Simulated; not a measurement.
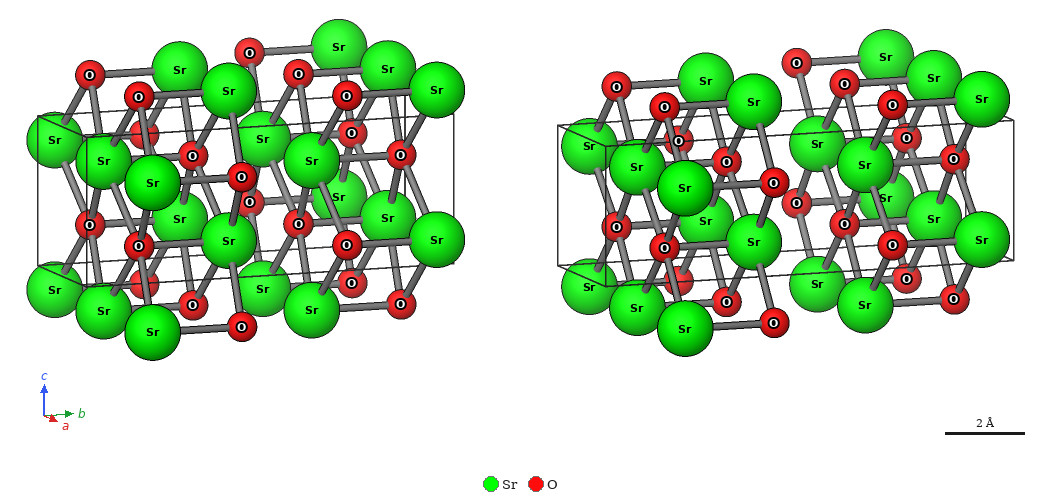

Two geometries of a crystal of SrO (built on the TlCl-63 type type), drawn at one scale. One is the start of a relaxation, the other its converged end. Style: ball-and-stick. Shown: the conventional cell (2 times the calculation's cell), slightly off an axis. Lengths and directions refer to the drawn axes.

Theory: DFT, PBEsol, plane waves, PAW. Set-up: plane-wave cutoff 420 eV; k-point mesh 6 × 6 × 6; occupations fermi dirac; smearing width 0.03 eV; no spin polarisation; cell and atoms relaxed; force threshold 0.01 eV/Å; at most 120 steps.

Question: Which one is relaxed?

Answer: The right one is the relaxed one. The largest moves relative to the cell, 0.26 Å, are those of Sr atoms. By element the largest moves are Sr 0.26 Å, O 0.02 Å. Cell: a 3.521 → 3.447 Å (−2.1 %), b 10.076 → 11.194 Å (+11.1 %), c 3.889 → 3.647 Å (−6.2 %). Volume +2.0 %. Some distances before and after: Sr–Sr 2.997 → 3.565 Å, Sr–Sr 3.806 → 3.566 Å, O–Sr 2.641 → 2.510 Å, Sr–Sr 3.521 → 3.447 Å. Among the angles between lasting bonds that change: O–Sr–O 166.7° → 175.8°, Sr–O–Sr 166.7° → 175.8°, Sr–O–Sr 96.6° → 92.1°. The space group stays Cmcm (No. 63). After 13 accepted moves (18 points after the start) the energy has fallen by 0.621 eV per cell of the calculation. Largest force component: 2.3 eV/Å at the start, 0.00043 eV/Å at the end. The pressure goes from −6.98 to 0.00 GPa. The line search rejected the trial step at point 9 of the run, counted from 0. The SCF was repeated 4 times at an unchanged geometry on a basis and grid sized afresh for the cell, which shifted the energy by 7.7 meV per cell of the calculation at most. Cost: 29 s on 2 threads of Arm Neoverse V2 (shared host), peak memory 0.38 GiB.
